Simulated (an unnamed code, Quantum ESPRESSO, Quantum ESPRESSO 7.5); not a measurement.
## Gate doping of 1T-GeCl2, 1 layer

How rigid are the bands of 1T-GeCl2, 1 layer under field-effect doping?

Program: Quantum ESPRESSO 7.5. Level of theory: plane-wave DFT, LDA, GBRV ultrasoft pseudopotentials (geometry by the unnamed code with PAW datasets; geometry under PBE). Results are calculated unless marked as measured.

## (1) The structure

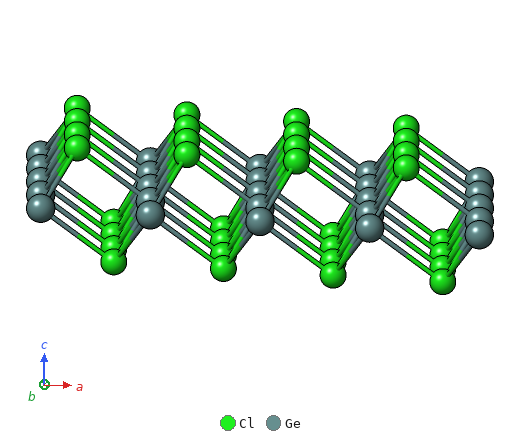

The cell as given, nearly edge on (chlorine green, germanium teal). 4×4×1 cells are drawn. Some periodic images of atoms are drawn too.

The cell holds 3 atoms: 2 Cl and 1 Ge. Cell: a = 3.039 Å, b = 3.039 Å, c = 24.588 Å, α = 90.0°, β = 90.0°, γ = 120.0°. It derives from GeCl2. Vacuum lies along c.

This sheet is a model structure: its symmetry is held, and its stability is not tested here.

## (2) Geometry from the unnamed code

The geometry comes first, from a plane-wave PAW code, so that the later runs on this slab share one structure.

Contents of input.yaml:

```yaml
crystal:
  lattice:
    - [3.03854, 0.0, 0.0]
    - [-1.51927, 2.6314528304, 0.0]
    - [0.0, 0.0, 24.5883005154]
  atoms:
    - { symbol: Cl, position: [0.6666666667, 0.3333333333, 0.4473672344] }
    - { symbol: Ge, position: [0.0, 0.0, 0.5] }
    - { symbol: Cl, position: [0.3333333333, 0.6666666667, 0.5526327656] }
kpoints:
  mp_grid: { grid: [12, 12, 1] }
hamiltonian:
  xc: pbe
scf:
  occupations: { method: fermi_dirac, width: 0.05 }
  convergence: { dr2_threshold: 1.0e-08 }
efield:
  axis: 3
  dipole_correction: true
  ramp_position: 0.97
  ramp_width: 0.04
relax:
  f_tol: 0.01
  cell: { fix: [c, alpha, beta] }
output:
  write_potential: true
  write_density: true
  volumetric_format: npy
```

The run is started by

```
$ dft run input.yaml --threads 4 --pin off --max-ram 8192MiB --backend cpu --events-out ev --progress --plain --runs-dir out
```

Numbers of over 12 decimals in the logs are rounded to 6 here.

Log:

```text
Warning: relax.cell: scf.convergence.dr2_threshold = 1e-8 eV is looser than the 3e-10 eV advised for a relaxation that steers and ends on the stress (1e-10 eV for each atom of the cell: 3). What an SCF threshold leaves in a stress goes as its square root, and in the free energy as the threshold itself, and one threshold admits the most on a small cell: [figures from the program's tests cut] Set scf.convergence.dr2_threshold to 3e-10 eV or tighter. The threshold is an SCF's pass mark: one that does not reach it within its budget of iterations ends unconverged, or closes short of it on a stop that the run arms, and scf.convergence.dr2_threshold's page says what that costs each kind of run
Engine: dft, aarch64-unknown-linux-gnu
Pseudopotentials: kind: paw
Pseudopotential: Cl, paw, valence charge 7, recommended cutoff 420 eV (normal), Cl.paw
Pseudopotential: Ge, paw, valence charge 14, recommended cutoff 420 eV (normal), Ge.paw
Functional definition: PBE
  parameter kappa = 0.804
  parameter beta = 0.066725
  exchange = pbe_x(kappa = kappa, mu = beta*pi^2/3)
  correlation = pbe_c(beta = beta)
Crystal: 3 atoms, lattice volume = 196.603 Å³
Basis set: ecut = 420 eV, 3815 PW (Γ), exchange–correlation on 48×48×360 points (8 copies of the dense FFT grid, shifted against one another)
Bands: 18, of which v1, the nominal top of the filled ones, is band 14 counted from 1 (13 counted from 0)
Symmetry: 6 space group operations
k-points: 19 of 144 (time reversal used)
Non-local potential: Cl, projectors of the file, l = 0: 2, l = 1: 2, l = 2: 2
Non-local potential: Ge, projectors of the file, l = 0: 2, l = 1: 2, l = 2: 3, l = 3: 1
PAW form: soft (Blöchl's): semilocal exchange-correlation on the pseudo side does not see the compensation charge
PAW one-centre angular grid: Cl, 110 points (default); XC on 64 Gauss nodes
PAW one-centre angular grid: Ge, 590 points (default); XC on 64 Gauss nodes
Initial density: superposition of atomic densities (neutral atoms: chi_scale 0, normalization atom), corrected by the library's trained network
Initial wavefunctions: pseudopotential atomic-orbital guess
Functional: x = pbe(κ = 0.804, μ = 0.219515), c = pbe(β = 0.066725)
SCF iter   1: F=—  HF=-6449.733397 eV  |F-HF|=—  |Δ(HF+E_count)|=         —  Δρ=4.55e-3  dr2=7.63e-2  ethr=1.77e-3  p=0.000 e·Å  D=3.96e-6 V/Å  ΔV_dip=-0.00 eV  dr2_dipole=2.24e-9  V_vac-E_F(+/−)=1.34/1.34 eV  ⟨swp⟩=11.0  Hψ=2525  notcnv=0
efield: sawtooth ramp at fractional position 0.9700 (set: `efield.ramp_position`, or a place that a band, a saddle search or an elastic batch's reference lends), width 0.0400; the density the first Hamiltonian is built on has a dipole p = 0.000 e·Å; the dipole correction subtracts the counter field D = 3.96e-6 V/Å, which shifts the + side's vacuum level by -0.00 eV against the − side's; the planar-averaged density in the ramp window peaks in size at 9.3e-6 e/Å³
preconditioner: auto → none  [insulator: Δε(μ)=0.805 eV  Ē_g=19.117 eV  σ=0.050 eV  W_gap=1.00  n_scr=14 (ndim 8)  ℏωp=14.0 eV  f_vac=0.752  D(μ)=0.00/eV (n_scr^D=0)  ε∞_Penn≈1.5]
SCF iter   2: F=—  HF=-6449.717327 eV  |F-HF|=—  |Δ(HF+E_count)|=   1.61e-2  Δρ=2.99e-3  dr2=3.05e-2  ethr=2.72e-4  p=0.000 e·Å  D=3.61e-5 V/Å  ΔV_dip=-0.00 eV  dr2_dipole=1.35e-8  V_vac-E_F(+/−)=2.09/2.09 eV  ⟨swp⟩=4.2  Hψ=1039  notcnv=0
SCF iter   3: F=—  HF=-6449.711056 eV  |F-HF|=—  |Δ(HF+E_count)|=   6.27e-3  Δρ=1.61e-3  dr2=3.34e-3  ethr=1.09e-4  p=-0.000 e·Å  D=-1.53e-5 V/Å  ΔV_dip=0.00 eV  dr2_dipole=4.67e-8  V_vac-E_F(+/−)=1.87/1.87 eV  ⟨swp⟩=2.6  Hψ=538  notcnv=0
SCF iter   4: F=—  HF=-6449.711046 eV  |F-HF|=—  |Δ(HF+E_count)|=   9.71e-6  Δρ=5.20e-4  dr2=2.88e-4  ethr=1.19e-5  p=0.000 e·Å  D=1.50e-4 V/Å  ΔV_dip=-0.00 eV  dr2_dipole=1.31e-6  V_vac-E_F(+/−)=1.98/1.98 eV  ⟨swp⟩=3.4  Hψ=671  notcnv=0
SCF iter   5: F=—  HF=-6449.711180 eV  |F-HF|=—  |Δ(HF+E_count)|=   1.34e-4  Δρ=1.35e-4  dr2=1.75e-4  ethr=1.03e-6  p=-0.001 e·Å  D=-7.01e-4 V/Å  ΔV_dip=0.02 eV  dr2_dipole=3.12e-5  V_vac-E_F(+/−)=2.02/2.00 eV  ⟨swp⟩=2.3  Hψ=649  notcnv=0
SCF iter   6: F=—  HF=-6449.711195 eV  |F-HF|=—  |Δ(HF+E_count)|=   1.54e-5  Δρ=1.17e-4  dr2=2.09e-4  ethr=6.25e-7  p=0.001 e·Å  D=7.92e-4 V/Å  ΔV_dip=-0.02 eV  dr2_dipole=3.85e-5  V_vac-E_F(+/−)=2.01/2.03 eV  ⟨swp⟩=2.0  Hψ=419  notcnv=0
SCF iter   7: F=—  HF=-6449.711179 eV  |F-HF|=—  |Δ(HF+E_count)|=   1.64e-5  Δρ=4.05e-5  dr2=1.92e-5  ethr=6.25e-7  p=0.000 e·Å  D=2.40e-4 V/Å  ΔV_dip=-0.01 eV  dr2_dipole=3.52e-6  V_vac-E_F(+/−)=2.02/2.02 eV  ⟨swp⟩=1.4  Hψ=350  notcnv=0
SCF iter   8: F=—  HF=-6449.711185 eV  |F-HF|=—  |Δ(HF+E_count)|=   5.73e-6  Δρ=7.86e-6  dr2=4.55e-7  ethr=6.87e-8  p=0.000 e·Å  D=2.71e-5 V/Å  ΔV_dip=-0.00 eV  dr2_dipole=6.20e-8  V_vac-E_F(+/−)=2.02/2.02 eV  ⟨swp⟩=1.9  Hψ=413  notcnv=0
SCF iter   9: F=—  HF=-6449.711199 eV  |F-HF|=—  |Δ(HF+E_count)|=   1.45e-5  Δρ=2.18e-6  dr2=9.27e-9  ethr=3.57e-11  p=0.000 e·Å  D=1.29e-5 V/Å  ΔV_dip=-0.00 eV  dr2_dipole=1.24e-9  V_vac-E_F(+/−)=2.02/2.02 eV  ⟨swp⟩=9.9  Hψ=3040  notcnv=0
SCF iter  10: F=-6449.711199 eV  HF=-6449.711199 eV  |F-HF|=9.30e-10  |Δ(HF+E_count)|=   3.50e-9  Δρ=7.40e-7  dr2=5.29e-10  ethr=3.31e-11  p=0.000 e·Å  D=3.83e-6 V/Å  ΔV_dip=-0.00 eV  dr2_dipole=5.25e-13  V_vac-E_F(+/−)=2.02/2.02 eV  ⟨swp⟩=7.7  Hψ=2452  notcnv=0
SCF 1 converged in 10 iterations: F = -6449.711199 eV  dr2 = 5.29e-10
  greatest PAW one-centre occupation: 0.999 electrons in one spin orbital (limit 2), on the Ge atom at site 1 (counted from 0), in its partial waves of l = 2
relax step   1: F+E_penalty+E_count = -6449.71119935 eV  Δ(F+E_penalty+E_count) = +0.000e0 eV  max|allowed force component| = 7.425e0 eV/Å  Δτ_max = 0.0000 Å  P = +19.224 GPa  Ω = 196.603 Å³  fix = [c, alpha, beta]  reactions: c +15.662 GPa  (10 SCF iters, accepted)
Crystal: 3 atoms, lattice volume = 216.688 Å³
Basis set: ecut = 420 eV, 4283 PW (Γ), exchange–correlation on 48×48×360 points (8 copies of the dense FFT grid, shifted against one another)
Initial density: handed on by an earlier stage of this run
Initial wavefunctions: those handed on with the density
iter 1 solved again at ethr=1.03e-3 eV; its pass at ethr=3.10e-3 eV (dr2=2.87e-1 eV) is discarded
SCF iter   1: F=—  HF=-6453.682175 eV  |F-HF|=—  |Δ(HF+E_count)|=         —  Δρ=7.02e-3  dr2=2.88e-1  ethr=1.03e-3  p=0.000 e·Å  D=3.74e-6 V/Å  ΔV_dip=-0.00 eV  dr2_dipole=3.23e-11  V_vac-E_F(+/−)=2.82/2.82 eV  ⟨swp⟩=1.3  Hψ=2405  notcnv=0
[...]
relax step   9: F+E_penalty+E_count = -6456.26069460 eV  Δ(F+E_penalty+E_count) = -6.031e-2 eV  max|allowed force component| = 3.341e-2 eV/Å  Δτ_max = 0.0431 Å  P = +0.263 GPa  Ω = 309.378 Å³  energy of the carried Pulay correction = -3.190e-4 eV  fix = [c, alpha, beta]  reactions: c -0.051 GPa  (8 SCF iters, accepted)
relax step  10: F+E_penalty+E_count = -6456.28732146 eV  Δ(F+E_penalty+E_count) = -2.663e-2 eV  max|allowed force component| = 5.324e-4 eV/Å  Δτ_max = 0.0860 Å  P = -0.054 GPa  Ω = 334.236 Å³  energy of the carried Pulay correction = -1.169e-3 eV  fix = [c, alpha, beta]  reactions: c -0.000 GPa  (8 SCF iters, accepted)
relax step  11: F+E_penalty+E_count = -6456.28847018 eV  Δ(F+E_penalty+E_count) = -1.149e-3 eV  max|allowed force component| = 8.688e-3 eV/Å  Δτ_max = 0.0105 Å  P = +0.008 GPa  Ω = 330.300 Å³  energy of the carried Pulay correction = -1.037e-3 eV  fix = [c, alpha, beta]  reactions: c +0.014 GPa  (7 SCF iters, accepted)
Basis set: ecut = 420 eV, 6527 PW (Γ), exchange–correlation on 54×54×360 points (8 copies of the dense FFT grid, shifted against one another)
iter 1 solved again at ethr=5.02e-7 eV; its pass at ethr=3.10e-3 eV (dr2=1.41e-4 eV) is discarded
SCF iter   1: F=—  HF=-6456.255634 eV  |F-HF|=—  |Δ(HF+E_count)|=         —  Δρ=7.02e-4  dr2=5.05e-5  ethr=5.02e-7  p=0.000 e·Å  D=2.49e-6 V/Å  ΔV_dip=-0.00 eV  dr2_dipole=5.47e-11  V_vac-E_F(+/−)=5.66/5.66 eV  ⟨swp⟩=3.0  Hψ=2938  notcnv=0
efield: sawtooth ramp at fractional position 0.9700 (set: `efield.ramp_position`, or a place that a band, a saddle search or an elastic batch's reference lends), width 0.0400; the density the first Hamiltonian is built on has a dipole p = 0.000 e·Å; the dipole correction subtracts the counter field D = 2.49e-6 V/Å, which shifts the + side's vacuum level by -0.00 eV against the − side's; the planar-averaged density in the ramp window peaks in size at 6.4e-6 e/Å³
preconditioner: auto → none  [insulator: Δε(μ)=2.615 eV  Ē_g=10.333 eV  σ=0.050 eV  W_gap=1.00  n_scr=14 (ndim 8)  ℏωp=8.7 eV  f_vac=0.744  D(μ)=0.00/eV (n_scr^D=0)  ε∞_Penn≈1.7]
SCF iter   2: F=—  HF=-6456.278722 eV  |F-HF|=—  |Δ(HF+E_count)|=   2.31e-2  Δρ=3.53e-4  dr2=2.50e-5  ethr=1.80e-7  p=0.000 e·Å  D=6.36e-6 V/Å  ΔV_dip=-0.00 eV  dr2_dipole=3.14e-10  V_vac-E_F(+/−)=5.66/5.67 eV  ⟨swp⟩=2.2  Hψ=593  notcnv=0
SCF iter   3: F=—  HF=-6456.286096 eV  |F-HF|=—  |Δ(HF+E_count)|=   7.37e-3  Δρ=1.83e-4  dr2=5.16e-6  ethr=8.94e-8  p=-0.000 e·Å  D=-2.45e-6 V/Å  ΔV_dip=0.00 eV  dr2_dipole=1.48e-9  V_vac-E_F(+/−)=5.66/5.66 eV  ⟨swp⟩=2.0  Hψ=535  notcnv=0
SCF iter   4: F=—  HF=-6456.289247 eV  |F-HF|=—  |Δ(HF+E_count)|=   3.15e-3  Δρ=4.20e-5  dr2=3.46e-7  ethr=1.84e-8  p=0.000 e·Å  D=1.94e-5 V/Å  ΔV_dip=-0.00 eV  dr2_dipole=1.03e-8  V_vac-E_F(+/−)=5.66/5.66 eV  ⟨swp⟩=2.2  Hψ=556  notcnv=0
SCF iter   5: F=—  HF=-6456.289522 eV  |F-HF|=—  |Δ(HF+E_count)|=   2.76e-4  Δρ=7.83e-6  dr2=9.64e-7  ethr=1.24e-9  p=-0.000 e·Å  D=-5.81e-5 V/Å  ΔV_dip=0.00 eV  dr2_dipole=1.58e-7  V_vac-E_F(+/−)=5.66/5.66 eV  ⟨swp⟩=2.8  Hψ=742  notcnv=0
SCF iter   6: F=—  HF=-6456.289528 eV  |F-HF|=—  |Δ(HF+E_count)|=   5.38e-6  Δρ=2.73e-6  dr2=1.06e-7  ethr=1.24e-9  p=0.000 e·Å  D=2.35e-5 V/Å  ΔV_dip=-0.00 eV  dr2_dipole=1.65e-8  V_vac-E_F(+/−)=5.66/5.66 eV  ⟨swp⟩=2.2  Hψ=466  notcnv=0
SCF iter   7: F=-6456.289528 eV  HF=-6456.289528 eV  |F-HF|=1.34e-7  |Δ(HF+E_count)|=   4.73e-7  Δρ=7.10e-7  dr2=3.93e-9  ethr=3.57e-11  p=0.000 e·Å  D=6.82e-6 V/Å  ΔV_dip=-0.00 eV  dr2_dipole=4.67e-10  V_vac-E_F(+/−)=5.66/5.66 eV  ⟨swp⟩=10.3  Hψ=2472  notcnv=0
SCF 12 converged in 7 iterations: F = -6456.289528 eV  dr2 = 3.93e-9
relax step  12: F+E_penalty+E_count = -6456.28952820 eV  Δ(F+E_penalty+E_count) = -1.058e-3 eV  max|allowed force component| = 8.568e-3 eV/Å  Δτ_max = 0.0000 Å  P = +0.011 GPa  Ω = 330.300 Å³  fix = [c, alpha, beta]  reactions: c +0.012 GPa  stress off target by 1.03e-2 GPa on what of the cell is left free  SCF on the basis re-selected at this cell (its energy is not comparable with the rows above)  (7 SCF iters)
basis re-selected at this cell: Δ(F+E_penalty+E_count) = -1.058e-3 eV, ΔP = +0.003 GPa vs the last step (what re-selecting the basis moved, of the pressure what is left beyond the Pulay correction that the steps carried, after the strain that the cell walked since its last selection, with what the two solves' SCF thresholds leave and, on support functions, any second-order correction that the steps lacked; it is no measure of the basis error at this ecutwfc). The dense FFT grid was sized anew with the basis: this SCF ran on 27×27×180 points, the steps before it on 25×25×180, so part of this shift can come from that change (see relax.cell in the input reference). [rest of the remark cut]
WARN: The output density's exchange-correlation potential varies sharply where the density is thin. Do not read a vacuum level from v_tot or v_xc, or from such a field of the output density. On a cell that repeats whose density bears no net charge and no dipole along the vacuum's axis use v_es (v_loc + v_h of the components); under efield.dipole_correction with no amplitude use v_es + v_field, which holds any externa [...]
SCF converged after 7 iterations
Free energy (F): -6456.289528 eV
Harris-Foulkes:  -6456.289528 eV  (|F-HF|=1.34e-7)
Internal energy: -6456.289528 eV  (E = F + TS)
E sigma→0 (E₀):  -6456.289528 eV
Fermi energy:    -3.301693 eV
Dipole field:    D = -0.000016 V/Å  (p = -0.000029 e·Å, saw-weighted, corrected)
Work function:   Φ+ = 5.6605 eV   Φ− = 5.6601 eV
Levels:          The Fermi level and band energies are counted from a zero that moves with the ramp; work functions are not
--- Per-component energies (eV) ---
  E_band       = -463.108527
  E_kinetic    = 428.166677
  E_local      = -18205.124245  (includes V_loc(G=0)·N_el)
  E_nonlocal   = 468.159485
  E_hartree    = 8721.325098
  E_xc         = -288.255244
  E_vxc        = -306.078837  (∫ρ·V_xc dr)
  E_paw        = -3329.785899  (= ΣΔE_a)
  E_vpaw       = -290.884145  (= ΣTr[D̂ρ^β])
  E_aug_tail   = 0.000523  (compensation charges beyond the density's cutoff)
  E_efield     = 0.000000  (sawtooth field / dipole correction)
  E_vefield    = 0.000109  (∫n·V_field dr)
  E_ewald      = 5749.224077
  E_smearing   = -0.000000  (= −TS)
  E_closure    = -0.000000  (closes the sum)
  Σ components = -6456.289528   (vs F -6456.289528, Δ=0.00e0)
--- Forces (eV/Å), atoms counted from 1 ---
  atom   1  Cl     0.00000000     0.00000000    -0.00848625
  atom   2  Ge     0.00000000     0.00000000    -0.00008408
  atom   3  Cl    -0.00000000    -0.00000000     0.00856677
  max |Σ_I F_I| component: 3.56e-6 eV/Å
--- Stress (GPa, compression-positive) ---
        0.010261       0.000000       0.000000
        0.000000       0.010261       0.000000
        0.000000       0.000000       0.012206
  P = ⅓ Tr σ = 0.0109 GPa (0.109 kbar)
--- Band table (eV; the first three rows and the last of 19) ---
  k-point 0: bands = [... 10 lower, -6.3689, -6.3689, -6.3195, -5.3194, -2.0576, -0.6378, -0.6378, 1.8730]
  k-point 1: bands = [... 10 lower, -6.4576, -6.3104, -6.2866, -5.1315, -1.8475, -0.6987, -0.5643, 1.9990]
  k-point 2: bands = [... 10 lower, -6.7322, -6.3013, -6.2451, -4.8912, -1.4551, -0.6518, -0.3782, 2.2435]
  k-point 18: bands = [... 10 lower, -7.7277, -6.3784, -6.3784, -4.6702, -0.0130, -0.0130, 0.3355, 4.0353]
--- Relaxed structure (10 steps of the walk, 10 accepted, 2 SCFs on fresh bases) ---
  F+E_penalty+E_count = -6456.28952820 eV   max|allowed force component| = 8.568e-3 eV/Å   (the final SCF, on the basis selected at the relaxed cell)
  cell:  # Å, volume = 330.3003 Å³
    - [3.938446, 3.330321345235847e-17, 0]
    - [-1.969223, 3.410794, 0]
    - [0, 0, 24.5883005154]
  atoms:
    - { symbol: Cl, position: [0.666667, 0.333333, 0.440253] }
    - { symbol: Ge, position: [0, 0, 0.500000] }
    - { symbol: Cl, position: [0.333333, 0.666667, 0.559747] }
```

Elapsed: 28 s, on 4 threads of Arm Neoverse V1, shared host; peak memory 0.6 GiB; 1.8 min of CPU time.

Step by step:

| step | energy less that of the first step (eV) | largest force component (eV/Å) | pressure (GPa) | volume (Å³) |
| --- | --- | --- | --- | --- |
| 1 | 0.0000 | 7.4251 | 19.22 | 196.60 |
| 2 | -3.9220 | 3.7518 | 9.74 | 216.69 |
| 3 | -5.6704 | 1.0214 | 3.77 | 237.62 |
| 4 | -6.1355 | 0.3247 | 1.74 | 259.48 |
| 5 | -6.3333 | 0.0450 | 0.49 | 281.97 |
| 6 | -6.3599 | 0.0104 | -0.11 | 295.47 |
| 7 | -6.3601 | 0.0023 | -0.05 | 294.34 |
| 8* | -6.4892 | 0.0022 | 0.57 | 294.34 |
| 9 | -6.5495 | 0.0334 | 0.26 | 309.38 |
| 10 | -6.5761 | 0.0005 | -0.05 | 334.24 |
| 11 | -6.5773 | 0.0087 | 0.01 | 330.30 |
| 12* | -6.5783 | 0.0086 | 0.01 | 330.30 |

Relaxation steps marked * repeat the geometry before them on a plane-wave basis chosen anew for their cell, so energy and pressure can jump there.

Forces are held to the 6 operations that the run works with; a distortion that breaks them can't arise in this run.

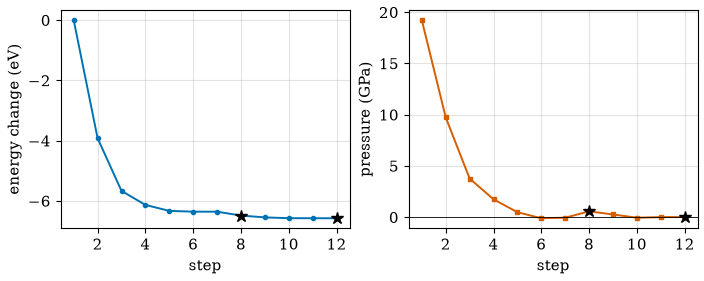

Energy and pressure along the relaxation. Stars mark steps on a basis chosen anew.

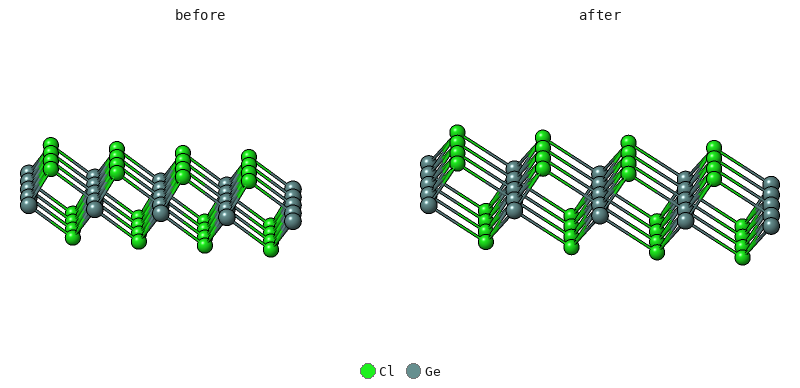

Before and after, at one scale.

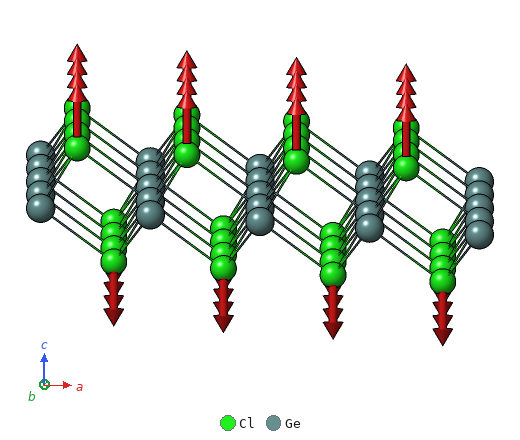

Displacements in the relaxation, exaggerated, measured against the changing cell; the longest in the cell stands for 0.17 Å. 4×4×1 cells are drawn. Some periodic images of atoms are drawn too.

| cell as run | before | after | change |
| --- | --- | --- | --- |
| a (Å) | 3.039 | 3.938 | +29.6 % |
| b (Å) | 3.039 | 3.938 | +29.6 % |

The atoms that moved most (Å, along periodic axes as changes of fractional coordinates times the final cell, across vacuum about the mean position):

| atom | dx | dy | dz | length |
| --- | --- | --- | --- | --- |
| Cl1 | 0.000 | 0.000 | -0.175 | 0.175 |
| Cl3 | 0.000 | 0.000 | 0.175 | 0.175 |

The relaxed structure:

```xyz
3
Lattice="3.9384 0.0000 0.0000 -1.9692 3.4108 0.0000 0.0000 0.0000 24.5883" Properties=species:S:1:pos:R:3
Cl    1.9692    1.1369   10.8251
Ge    0.0000    0.0000   12.2942
Cl    0.0000    2.2739   13.7632
```

This step gave:

```
free energy                                                      : -6456.2895 eV
Fermi energy                                                     : -3.302 eV
gap by band count                                                : 2.613 eV
symmetry operations                                              : 6
dipole along the normal                                          : -2.88e-5 e·Å
vacuum level at the upper face over a Fermi level inside the gap : 5.660 eV
vacuum level at the lower face over a Fermi level inside the gap : 5.660 eV
```

(Continued in part 2 of 7.)

[Logs are printed without paths, hosts, clocks, repeated set-up lines and the standing remarks that a program may print on its own settings, such as how far it seeks lower states.]

[Hosts, paths, dates, database ids (printed as entryN), source tags and the programs' standing remarks are cut or masked in the printed files.]

[Maps of the electrostatic potential energy from the unnamed code leave out the sawtooth potential of an applied field or a dipole correction, so their vacuum need not be flat; planar profiles and work functions include it.]
